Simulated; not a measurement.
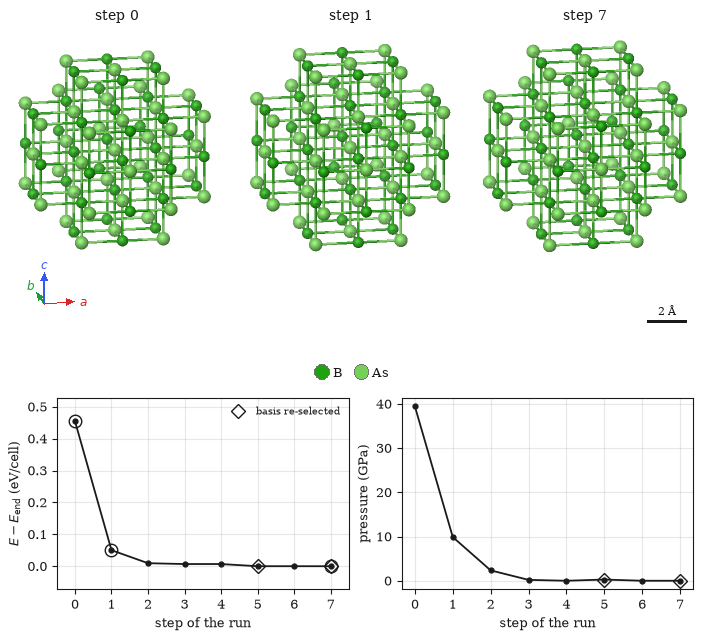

Frames of a relaxation of a crystal of BAs (built on the rocksalt type), marked on the history of the run. Style: ball-and-stick. Shown: the conventional cell (4 times the calculation's cell), slightly off an axis. Lengths and directions refer to the drawn axes.

Method: DFT, PBE, plane waves, PAW.

The input:
```yaml
crystal:
  lattice:
    - [0.0, 2.158618, 2.158618]
    - [2.158618, 0.0, 2.158618]
    - [2.158618, 2.158618, 0.0]
  atoms:
    - { symbol: B, position: [0.0, 0.0, 0.0] }
    - { symbol: As, position: [0.5, 0.5, 0.5] }
kpoints:
  mp_grid: { grid: [10, 10, 10] }
hamiltonian:
  xc: pbe
scf:
  occupations: { method: fermi_dirac, width: 0.02 }
relax:
  f_tol: 0.005
  cell: {}
```

Command:
```bash
dft run input.yaml --threads 2 --pin off --max-ram 2211MiB --backend cpu --events-out ev --progress --plain --runs-dir out
```

**Describe the path.**

The atoms keep their places relative to the cell (all moves are under 0.005 Å). Cell: a = b = c 4.317 → 4.611 Å (+6.8 %). Volume +21.8 %. Among the contacts that change: B1–As2 2.159 → 2.305 Å. The space group stays Fm-3m (No. 225). Over 5 accepted moves (7 points after the start) the energy falls by 0.455 eV per cell of the calculation. All forces vanish by symmetry, so only the cell relaxes. Pressure: 39.42 GPa at the start and 0.01 GPa at the end. At 2 points the geometry stayed and the basis and grid were re-selected for the new cell (energy shift of 6.8 meV per cell of the calculation at most each time). Energy changes below include the shifts from bases selected anew. From step 0 to 1: volume +13.9 %, energy −0.405 eV per cell of the calculation. From step 1 to 7: volume +6.9 %, energy −50.3 meV per cell of the calculation.

The PBE relaxation behind this (2 atoms in its input) needed 4.8 s of wall time on 2 threads of Arm Neoverse V1, with a peak memory of 0.29 GiB. The host was shared, and the program was a development build.
